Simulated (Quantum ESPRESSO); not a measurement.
# Electronic-structure run, with input and output: CuO (part 3 of 3)

Continued. System: CuO (P6₃/mmc, 4 atoms in the cell). Method: Kohn-Sham DFT of a periodic cell, LDA, JTH 2.0 LDA, no spin polarisation (Quantum ESPRESSO 7.5); cutoff 734.71 eV, 10×10×6 k-mesh, fermi-dirac of 0.05 eV. The structure was built on a prototype by a generator; it need not be a known phase.

Geometry of the input (Å; fractional positions):
```
3.1795  0.0000  0.0000
-1.5898  2.7536  0.0000
0.0000  0.0000  4.4315
Cu 0.0000  0.0000  0.0000
Cu 0.0000  0.0000  0.5000
O  0.3333  0.6667  0.2500
O  0.6667  0.3333  0.7500
```

What the program printed, continued
```
   -97.5316 -97.4977 -55.5758 -55.3166 -55.3128 -55.2993 -55.2884 -55.2853
    -3.9020  -3.5914   6.8181   8.4835   9.2211   9.2918   9.4211   9.8071
    10.2856  11.7541  11.8328  12.2055  12.2346  12.3014  12.4688  12.7734
    14.1219  14.1725  20.3533  21.1446  23.4249  23.5354  25.1226  26.7936
    27.3223  28.5925

          k = 0.1331 0.6918 0.1592 (  1755 PWs)   bands (ev):

   -97.5294 -97.5000 -55.5574 -55.3179 -55.3147 -55.3110 -55.2903 -55.2871
    -3.8775  -3.6079   6.8822   8.3153   8.9177   9.2876   9.7586   9.8086
    10.4566  11.7850  11.8003  12.1077  12.2335  12.3481  12.5851  12.7836
    13.8171  14.3036  20.1710  20.7633  22.9017  24.9791  25.4194  26.4334
    27.3190  28.8709

          k = 0.1331 0.6918 0.3184 (  1761 PWs)   bands (ev):

   -97.5232 -97.5062 -55.5070 -55.3687 -55.3095 -55.3060 -55.2954 -55.2922
    -3.8129  -3.6567   7.0654   7.8266   8.9609   9.2452   9.7795   9.9709
    10.8578  11.7890  11.8757  11.9905  12.0900  12.2797  12.5165  13.2989
    13.3752  14.2411  19.8519  20.2872  23.2201  24.7854  26.2244  26.9268
    27.7857  29.3093

          k = 0.1331 0.6918-0.4777 (  1764 PWs)   bands (ev):

   -97.5147 -97.5147 -55.4380 -55.4380 -55.3025 -55.3025 -55.2991 -55.2991
    -3.7308  -3.7308   7.3752   7.3752   9.1302   9.1302   9.8922   9.8922
    11.3847  11.3847  11.9582  11.9582  12.0613  12.0613  12.8875  12.8875
    13.8782  13.8782  19.9227  19.9227  23.9401  23.9401  26.6688  26.6688
    29.2371  29.2371

          k = 0.2663 0.4612 0.0000 (  1757 PWs)   bands (ev):

   -97.5317 -97.4977 -55.5760 -55.3152 -55.3128 -55.2993 -55.2872 -55.2852
    -4.2345  -3.4659   7.5842   8.5712   8.6896   8.7501   9.4704  10.0112
    10.2971  11.7452  12.0624  12.1124  12.3304  12.4559  13.1338  13.3068
    13.5202  13.8485  19.3006  22.2191  22.7459  23.8403  25.2328  27.5051
    27.5753  28.5705

          k = 0.2663 0.4612 0.1592 (  1757 PWs)   bands (ev):

   -97.5294 -97.5000 -55.5576 -55.3180 -55.3133 -55.3109 -55.2891 -55.2870
    -4.1832  -3.5171   7.6169   8.1724   8.6383   9.1997   9.6155   9.8582
    10.5965  11.7910  11.7954  12.1351  12.2228  12.5987  13.0325  13.2232
    13.2475  14.0870  19.3502  21.4328  22.9048  24.5797  25.8165  26.8045
    27.3923  29.4432

          k = 0.2663 0.4612 0.3184 (  1763 PWs)   bands (ev):

   -97.5232 -97.5063 -55.5072 -55.3688 -55.3082 -55.3059 -55.2942 -55.2921
    -4.0427  -3.6575   7.6502   7.8161   8.8409   9.2485   9.8484   9.9778
    11.0574  11.5850  11.8815  12.0024  12.0516  12.5125  12.6685  12.8607
    13.5163  14.1714  19.5486  20.5442  23.3971  24.9354  25.9532  26.9212
    27.6478  31.0349

          k = 0.2663 0.4612-0.4777 (  1766 PWs)   bands (ev):

   -97.5148 -97.5148 -55.4381 -55.4381 -55.3012 -55.3012 -55.2990 -55.2990
    -3.8501  -3.8501   7.6733   7.6733   9.0936   9.0936  10.0070  10.0070
    11.4533  11.4533  11.8505  11.8505  12.1941  12.1941  12.6053  12.6053
    13.9266  13.9266  19.9405  19.9405  24.1989  24.1989  26.3166  26.3166
    29.6413  29.6413

          k = 0.2663 0.6150 0.0000 (  1765 PWs)   bands (ev):

   -97.5316 -97.4977 -55.5758 -55.3159 -55.3135 -55.2993 -55.2879 -55.2858
    -3.9510  -3.5399   7.0933   8.3348   8.5967   9.2615   9.6756   9.7660
    10.3995  11.7581  11.9286  12.3246  12.3296  12.4538  12.7083  13.0167
    13.4650  13.8570  20.3573  22.1636  23.2110  23.3833  24.6399  26.9115
    27.1023  28.9934

          k = 0.2663 0.6150 0.1592 (  1757 PWs)   bands (ev):

   -97.5294 -97.5000 -55.5574 -55.3179 -55.3140 -55.3116 -55.2897 -55.2877
    -3.9206  -3.5641   7.1797   8.1943   8.5447   9.2162   9.7295   9.8591
    10.5782  11.7864  11.8368  12.2005  12.2516  12.4077  12.6863  13.1479
    13.2580  14.1050  20.3044  21.5409  22.6955  24.6579  25.3574  26.2427
    26.8771  29.6674

          k = 0.2663 0.6150 0.3184 (  1757 PWs)   bands (ev):

   -97.5232 -97.5062 -55.5070 -55.3687 -55.3089 -55.3066 -55.2949 -55.2927
    -3.8395  -3.6330   7.3714   7.8630   8.6497   9.1128   9.7504   9.9764
    10.9828  11.7019  11.8582  12.0128  12.1014  12.3075  12.4380  12.8704
    13.6932  14.3073  20.2396  20.7598  23.0887  24.8705  25.2870  26.3507
    27.7340  30.7950

          k = 0.2663 0.6150-0.4777 (  1758 PWs)   bands (ev):

   -97.5147 -97.5147 -55.4380 -55.4380 -55.3019 -55.3019 -55.2997 -55.2997
    -3.7332  -3.7332   7.5861   7.5861   8.9010   8.9010   9.8704   9.8704
    11.4500  11.4500  11.9276  11.9276  12.0196  12.0196  12.5963  12.5963
    14.1489  14.1489  20.3577  20.3577  23.8802  23.8802  25.7474  25.7474
    30.1263  30.1263

          k = 0.2663 0.7687 0.0000 (  1761 PWs)   bands (ev):

   -97.5316 -97.4977 -55.5758 -55.3162 -55.3138 -55.2993 -55.2881 -55.2861
    -3.7858  -3.6211   6.8982   8.2271   8.5831   9.4846   9.6834   9.8132
    10.4483  11.7594  11.8055  12.3254  12.4027  12.5129  12.6279  12.7089
    13.5042  13.8438  20.8836  21.8558  23.2001  23.5945  24.4432  26.7227
    26.9479  29.1771

          k = 0.2663 0.7687 0.1592 (  1771 PWs)   bands (ev):

   -97.5293 -97.5000 -55.5574 -55.3179 -55.3143 -55.3119 -55.2900 -55.2879
    -3.7711  -3.6281   7.0074   8.1376   8.5536   9.3008   9.7073   9.8937
    10.5906  11.7742  11.8231  12.1989  12.2511  12.3986  12.5582  13.1348
    13.2290  14.1068  20.8194  21.2892  22.7796  24.5737  25.3057  26.0548
    26.7230  29.7592

          k = 0.2663 0.7687 0.3184 (  1757 PWs)   bands (ev):

   -97.5231 -97.5062 -55.5070 -55.3687 -55.3092 -55.3069 -55.2951 -55.2930
    -3.7332  -3.6503   7.2722   7.8861   8.5916   9.0673   9.7511   9.8702
    10.9614  11.7851  11.7874  12.0475  12.1357  12.1982  12.4026  12.8729
    13.7659  14.3500  20.6489  20.6525  23.0843  24.8727  24.9484  26.1303
    27.8140  30.6833

          k = 0.2663 0.7687-0.4777 (  1740 PWs)   bands (ev):

   -97.5147 -97.5147 -55.4379 -55.4379 -55.3021 -55.3021 -55.2999 -55.2999
    -3.6878  -3.6878   7.5768   7.5768   8.8104   8.8104   9.7948   9.7948
    11.4575  11.4575  11.8370  11.8370  12.0907  12.0907  12.5814  12.5814
    14.2446  14.2446  20.5061  20.5061  23.8082  23.8082  25.5062  25.5062
    30.2492  30.2492

          k = 0.3994 0.6918 0.0000 (  1763 PWs)   bands (ev):

   -97.5316 -97.4977 -55.5757 -55.3156 -55.3146 -55.2992 -55.2876 -55.2867
    -3.7568  -3.6159   7.0185   8.1803   8.1842   9.5559   9.6299  10.0287
    10.4951  11.7458  11.7985  12.3511  12.3889  12.6715  12.8195  13.0121
    13.0272  13.4843  20.9787  22.7717  23.1029  23.4086  23.8817  26.7426
    26.7724  29.8575

          k = 0.3994 0.6918 0.1592 (  1770 PWs)   bands (ev):

   -97.5293 -97.4999 -55.5573 -55.3179 -55.3138 -55.3127 -55.2895 -55.2886
    -3.7438  -3.6216   7.1765   8.0918   8.1422   9.5184   9.6419   9.9133
    10.6258  11.7733  11.8055  12.2319  12.2762  12.4883  12.6284  12.8345
    13.4490  13.8491  20.9439  21.8678  22.8471  23.9401  25.3261  26.1043
    26.3929  30.5635

          k = 0.3994 0.6918 0.3184 (  1754 PWs)   bands (ev):

   -97.5231 -97.5062 -55.5069 -55.3687 -55.3086 -55.3076 -55.2946 -55.2937
    -3.7108  -3.6401   7.5539   7.9137   8.1432   9.1816   9.6902   9.7861
    10.9879  11.7489  11.7834  12.0898  12.1193  12.1795  12.4405  12.6394
    14.0213  14.2874  20.8748  21.1396  23.1286  24.1225  25.0696  25.6447
    27.8668  31.9833

          k = 0.3994 0.6918-0.4777 (  1748 PWs)   bands (ev):

   -97.5147 -97.5147 -55.4379 -55.4379 -55.3016 -55.3016 -55.3006 -55.3006
    -3.6718  -3.6718   7.7772   7.7772   8.5578   8.5578   9.7491   9.7491
    11.5005  11.5005  11.7481  11.7481  12.1324  12.1324  12.4798  12.4798
    14.3716  14.3716  20.8823  20.8823  23.7040  23.7040  24.9969  24.9969
    30.7020  30.7020

     the Fermi energy is    13.9435 ev

!    total energy              =   -1044.70305380 Ry
     total all-electron energy =     -1044.703054 Ry
     estimated scf accuracy    <          1.0E-10 Ry
     smearing contrib. (-TS)   =      -0.00202595 Ry
     internal energy E=F+TS    =   -1044.70102786 Ry

     The total energy is F=E-TS. E is the sum of the following terms:
     one-electron contribution =    -578.96750987 Ry
     hartree contribution      =     207.37801846 Ry
     xc contribution           =     -75.77484949 Ry
     ewald contribution        =    -500.14494132 Ry
     one-center paw contrib.   =     -97.19174563 Ry

     convergence has been achieved in  11 iterations

     Forces acting on atoms (cartesian axes, Ry/au):

     atom    1 type  1   force =     0.00000000    0.00000000    0.00000000
     atom    2 type  1   force =     0.00000000    0.00000000   -0.00000000
     atom    3 type  2   force =     0.00000000    0.00000000    0.00000000
     atom    4 type  2   force =     0.00000000    0.00000000   -0.00000000

     Total force =     0.000000     Total SCF correction =     0.000000

     Computing stress (Cartesian axis) and pressure

          total   stress  (Ry/bohr**3)                   (kbar)     P=     -100.01
  -0.00167577   0.00000000   0.00000000         -246.51        0.00        0.00
   0.00000000  -0.00167577   0.00000000            0.00     -246.51        0.00
   0.00000000   0.00000000   0.00131205            0.00        0.00      193.01

=------------------------------------------------------------------------------=
   JOB DONE.
=------------------------------------------------------------------------------=
```

File pp_density.out
```
This program is part of the open-source Quantum ESPRESSO suite
     for quantum simulation of materials; please cite
         "P. Giannozzi et al., J. Phys.:Condens. Matter 21 395502 (2009);
         "P. Giannozzi et al., J. Phys.:Condens. Matter 29 465901 (2017);
         "P. Giannozzi et al., J. Chem. Phys. 152 154105 (2020);
          URL
     in publications or presentations arising from this work. More details at

     ./tmp/pwscf.save/
     file Cu.LDA_PW-JTH.UPF: wavefunction(s)  3S 3P 0P 3D 0D renormalized
     file O.LDA_PW-JTH.UPF: wavefunction(s)  0S 2P 0P renormalized

     IMPORTANT: XC functional enforced from input :
     Exchange-correlation= PW
                           (   1   4   0   0   0   0   0)
     Any further DFT definition will be discarded
     Please, verify this is what you really want

     G-vector sticks info
     --------------------
     sticks:   dense  smooth     PW     G-vecs:    dense   smooth      PW
     Sum         805     547    163                25751    13989    2331

     Using Slab Decomposition

     Check: negative core charge=   -0.000004

     Calling punch_plot, plot_num =   0
     Writing data to file  density.dat
     Reading data from file  density.dat

     Writing data to be plotted to file density.cube
     Plot Type: 3D                     Output format: Gaussian cube

=------------------------------------------------------------------------------=
   JOB DONE.
=------------------------------------------------------------------------------=
```

File pp_potential.out
```
This program is part of the open-source Quantum ESPRESSO suite
     for quantum simulation of materials; please cite
         "P. Giannozzi et al., J. Phys.:Condens. Matter 21 395502 (2009);
         "P. Giannozzi et al., J. Phys.:Condens. Matter 29 465901 (2017);
         "P. Giannozzi et al., J. Chem. Phys. 152 154105 (2020);
          URL
     in publications or presentations arising from this work. More details at

     ./tmp/pwscf.save/
     file Cu.LDA_PW-JTH.UPF: wavefunction(s)  3S 3P 0P 3D 0D renormalized
     file O.LDA_PW-JTH.UPF: wavefunction(s)  0S 2P 0P renormalized

     IMPORTANT: XC functional enforced from input :
     Exchange-correlation= PW
                           (   1   4   0   0   0   0   0)
     Any further DFT definition will be discarded
     Please, verify this is what you really want

     G-vector sticks info
     --------------------
     sticks:   dense  smooth     PW     G-vecs:    dense   smooth      PW
     Sum         805     547    163                25751    13989    2331

     Using Slab Decomposition

     Check: negative core charge=   -0.000004

     Calling punch_plot, plot_num =  11
     Writing data to file  potential.dat
     Reading data from file  potential.dat

     Writing data to be plotted to file potential.cube
     Plot Type: 3D                     Output format: Gaussian cube

=------------------------------------------------------------------------------=
   JOB DONE.
=------------------------------------------------------------------------------=
```

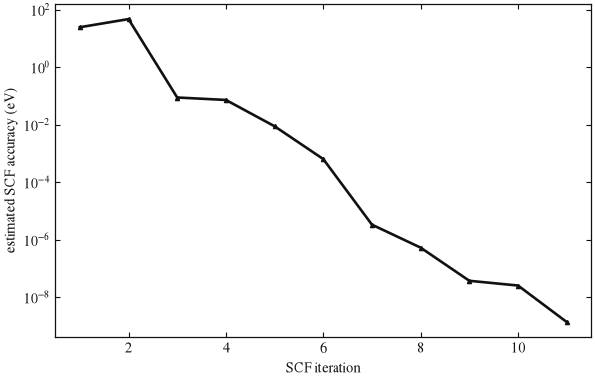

*Convergence of the self-consistent field: estimated SCF accuracy against the iteration.*

The field takes 11 iterations in all.

Key numbers

- outcome: converged
- space group (tolerance 0.01 Å): P6₃/mmc (194)
- electrons treated: 50
- free energy: −14213.9092 eV
- Fermi energy: 13.943 eV
- gap on the k-point mesh: none (metallic)
- pressure: −10.00 GPa
- largest force (length of the vector): under 0.001 eV/Å
- hardware: 1 thread of Intel Xeon @ 2.50GHz (Skylake/Cascade Lake), 192 GiB of memory available, shared host
- wall time: 2.2 min
- peak memory: 0.18 GiB

Notes

The run has no spin polarisation, so a magnetic state may lie lower.
